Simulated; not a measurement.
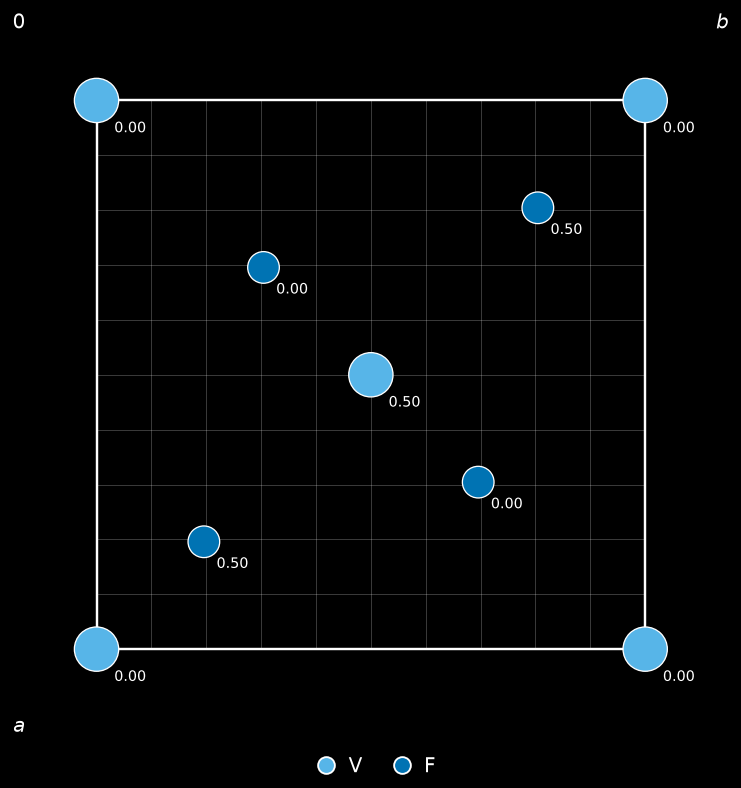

Plan of a unit cell projected along c (a down the page, b across); the numbers are heights as fractions of c, and atoms on the cell's edges are repeated. The grid marks tenths of a and b. Source: the geometry relaxed with DFT, PAW plane waves, pbe+U; the starting structure was generated, so it need not be a known form of this composition. All values are computed from the atomic coordinates in the standard setting (tolerance 0.002 Å).

a = 5.021 Å, b = 5.021 Å, c = 3.301 Å, α = 90.00°, β = 90.00°, γ = 90.00°.

What does the cell contain?

2 V, 4 F: VF2, Z = 2.

Which space group?

P4₂/mnm (No. 136), primitive tetragonal.

Give the independent sites, coordinates to two places.

```json
{"atom": "V", "site": "2a", "symmetry": "m.mm", "x": "0.00", "y": "0.00", "z": "0.00"}
{"atom": "F", "site": "4f", "symmetry": "m.2m", "x": "0.30", "y": "0.30", "z": "0.00"}
```

Timing: the run behind this (6 atoms in its input) needed 41 s on 2 threads (processor not recorded). The command was `dft run input.yaml --threads 2 --pin off --max-ram 4096MiB --backend cpu --events-out ev --progress --plain --runs-dir out`. The program was a development build.
